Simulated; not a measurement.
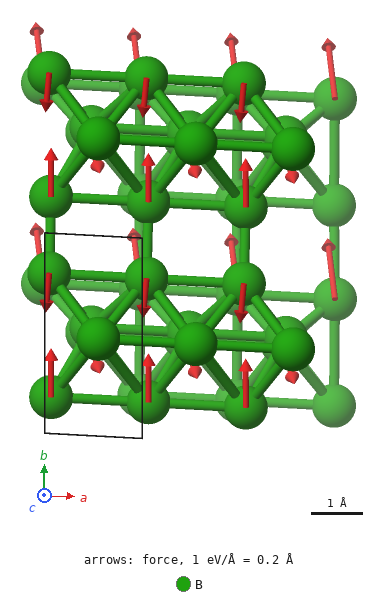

Starting geometry of a crystal of B (a generated structure, set up in P1) (coarse preliminary run) with the computed forces as red arrows. Style: ball-and-stick. Shown: the cell of the calculation, repeated 3 × 2 × 1 with one cell outlined, along the c axis.

Level of theory: DFT PBE, scalar-relativistic, plane waves, PAW. Settings: plane-wave cutoff 420 eV; k-point mesh 12 × 6 × 4; occupations gaussian; smearing width 0.2 eV; no spin polarisation; cell and atoms relaxed; force threshold 0.025 eV/Å; at most 60 steps.

### Is this structure relaxed? If not, where do the atoms go?

It isn't relaxed: the largest force vector, on a B atom, is 7.89 eV/Å. The final displacements follow the starting forces only in part (cosine between the two patterns 0.74). After 5 accepted moves (6 points after the start) the energy has fallen by 2.107 eV per cell of the calculation. The largest force component goes from 5.9 to 0.011 eV/Å. The pressure goes from 4.51 to 0.02 GPa. The SCF was repeated once at an unchanged geometry on a basis and grid sized afresh for the cell, which shifted the energy by 0.5 meV per cell of the calculation at most. The largest move relative to the cell is that of a B atom, 0.26 Å along [1 3 −2]. Cell: a 1.945 → 1.903 Å (−2.1 %), b 4.002 → 4.012 Å (+0.2 %), c 8.028 → 8.020 Å (−0.1 %), α 87.1° → 89.9°, β 91.8° → 90.0°, γ 93.2° → 90.0°. Volume −1.7 %. Near-neighbour distances that change, for instance: B–B 1.529 → 1.882 Å, B–B 1.609 → 1.882 Å, B–B 2.114 → 1.881 Å, B–B 2.091 → 1.880 Å. The space group (tolerance 0.01 Å) goes from P1 (No. 1) to Cccm (No. 66). Cost: 2.9 min on 1 thread of Arm Neoverse V1, with other jobs on the host, peak memory 0.46 GiB.
